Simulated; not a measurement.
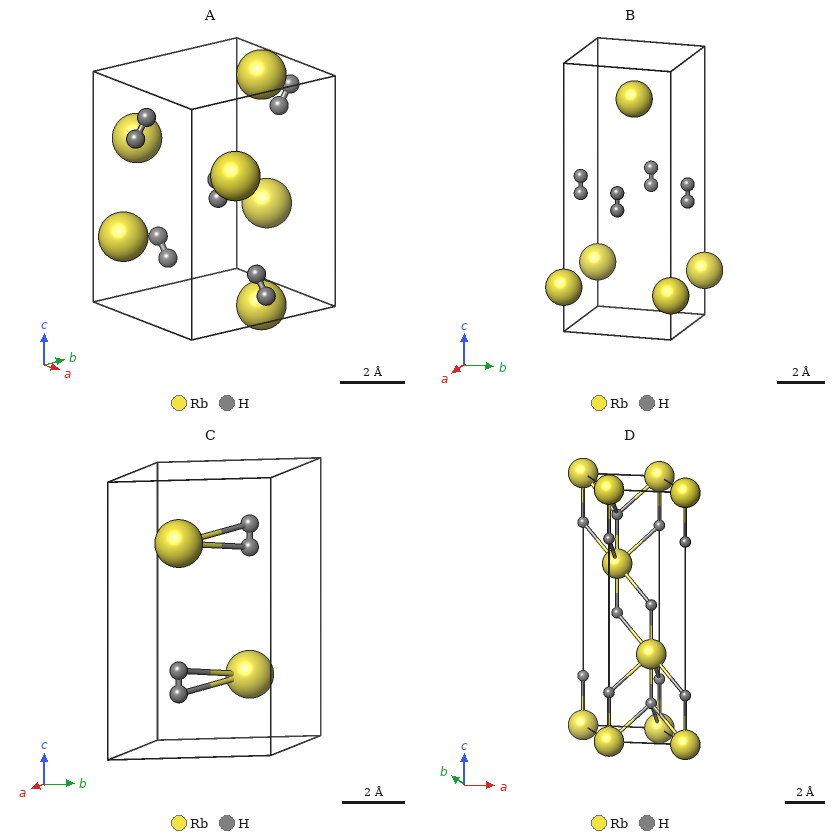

Four structures of RbH$_{2}$, each relaxed to rest (conventional cells in solid outline, small ones repeated, each panel with its own scale). Method: DFT PBE, scalar-relativistic, plane waves, PAW, without spin polarisation.

Name the structure in each panel.

Answer. A: 9 atoms a cell on a primitive hexagonal lattice, P3_121; B: 6 atoms a cell on a primitive orthorhombic lattice, Pmmn; C: 6 atoms a cell on a primitive hexagonal lattice, P6_3/mmc; D: 9 atoms a cell on a rhombohedral (trigonal R) lattice, R-3m.

Which of these is lowest in energy, and how far above it do the others lie?

Answer. B, then A (+64 meV/atom), C (+81 meV/atom) and D (+626 meV/atom), energies at zero smearing.

Collect the results in a table.

Answer.
| panel | structure | E − E(lowest) (meV/atom) | volume (Å³/atom) | gap (eV) |
| --- | --- | --- | --- | --- |
| B | Pmmn | 0 | 43.8 | metal |
| A | P3_121 | 64 | 41.2 | metal |
| C | P6_3/mmc | 81 | 38.8 | metal |
| D | R-3m | 626 | 21.1 | metal |

Some of these may be structure types tried for this composition rather than known phases, and the most stable form need not be among them. Gaps are taken on the k-mesh, the band path or extra points of each run.

Run times: 4 timed runs behind this (PBE cell relaxation; inputs of 3 to 9 atoms) took 50 s to 14 min of wall time each, on one thread of Arm Neoverse V2 or Intel Xeon Platinum 8259CL (Skylake/Cascade Lake). The hosts were shared, so the times are rough. The program was a development build.
